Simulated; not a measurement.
**InAs: density, localisation and related maps**

Input file:

```
crystal:
  lattice:
    - [2.65, -2.8, 0.0]
    - [2.65, 2.8, 0.0]
    - [0.0, 0.0, 5.0]
  atoms:
    - { symbol: In, position: [0.34, 0.66, 0.25] }
    - { symbol: In, position: [0.66, 0.34, 0.75] }
    - { symbol: As, position: [0.83, 0.17, 0.25] }
    - { symbol: As, position: [0.17, 0.83, 0.75] }
scf:
  occupations: { method: gaussian, width: 0.1 }
output:
  forces: true
  stress: true
  eigenvalues: true
  write_density: true
  write_potential: true
  elf: true
  volumetric_format: npy
hamiltonian:
  xc: pbe
basis:
  ecutwfc: 500
kpoints:
  mp_grid: { grid: [14, 14, 12] }
relax:
  f_tol: 0.005
  max_steps: 60
  cell: { stress_tol: 0.05, p_target: 20 }
```

Command:

```sh
dft run input.yaml --threads 2 --pin off --max-ram 6144MiB --backend cpu --events-out ev --progress --plain --runs-dir out
```

Below, planes, directions and counts refer to the conventional cell (a = 5.36 Å, b = 5.54 Å, c = 5.16 Å, α = 90.00°, β = 90.00°, γ = 90.00°).

The fields are those of the relaxed geometry.

Space group Cmcm; a generated structure, not necessarily the stable one; computed pressure about 20 GPa in this cell.

Method: DFT PBE, scalar-relativistic, plane waves, PAW.

The density is the valence pseudo-density of a PAW calculation; it isn't the true density close to the nuclei.

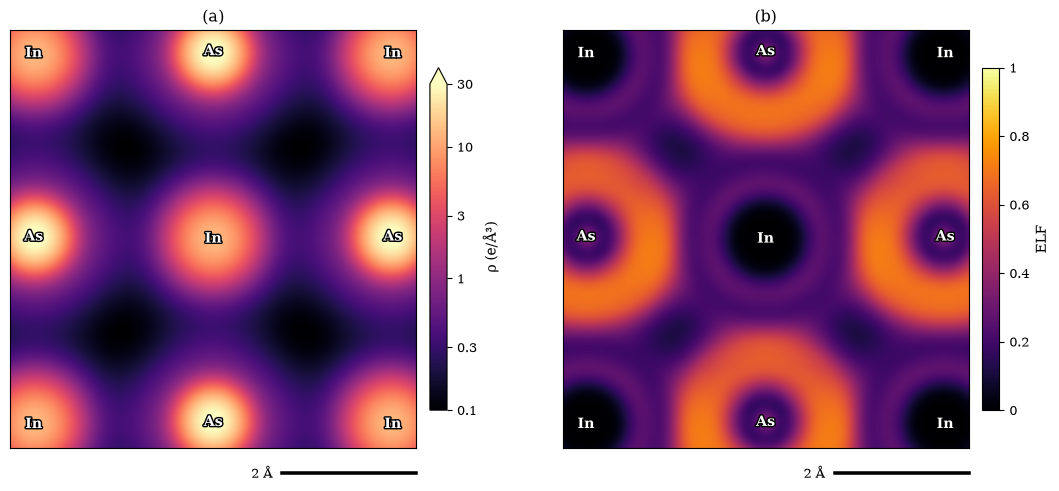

Figure 1. (a) valence charge density (pseudo); (b) electron localisation function on the (001) plane of the conventional cell.

**Read the bonding off the picture.**

Atoms in the plane: In and As. In–As (2.68 Å): ρ is about 0.36 e/Å³ halfway; the ELF is about 0.50 at the midpoint. In–As (2.74 Å): ρ is about 0.32 e/Å³ halfway; the ELF is about 0.45 at the midpoint and 0.20 at its lowest between the atoms. In–As (2.80 Å): ρ at the midpoint is about 0.28 e/Å³; the ELF is about 0.40 at the midpoint and 0.20 at its lowest between the atoms. Between the atoms the lowest density in this plane is 0.1 e/Å³.

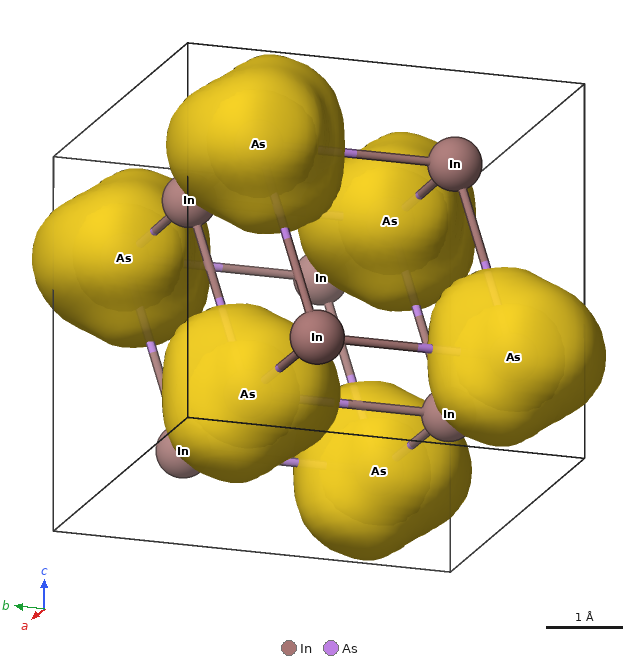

Figure 2. Isosurface of the ELF at 0.6 (yellow), seen at an oblique angle. Only the valence region is drawn (cores and ρ < 0.01 e/Å³ removed). Sticks mark near contacts.

**Describe the localisation domains.**

The surface consists of four regions wrapped around As (the valence shell of each), counted in one cell of 8 atoms. Any copies at cell faces, edges or corners count once.

**Metal or insulator at this level of theory?**

It has no gap at the Fermi level at this level of theory.

Timing: the PBE cell relaxation behind this (4 atoms in its input) took 5.8 min of wall time on 2 threads of Arm Neoverse V1, with a peak memory of 1.1 GiB. The host was shared, and the program was a development build.
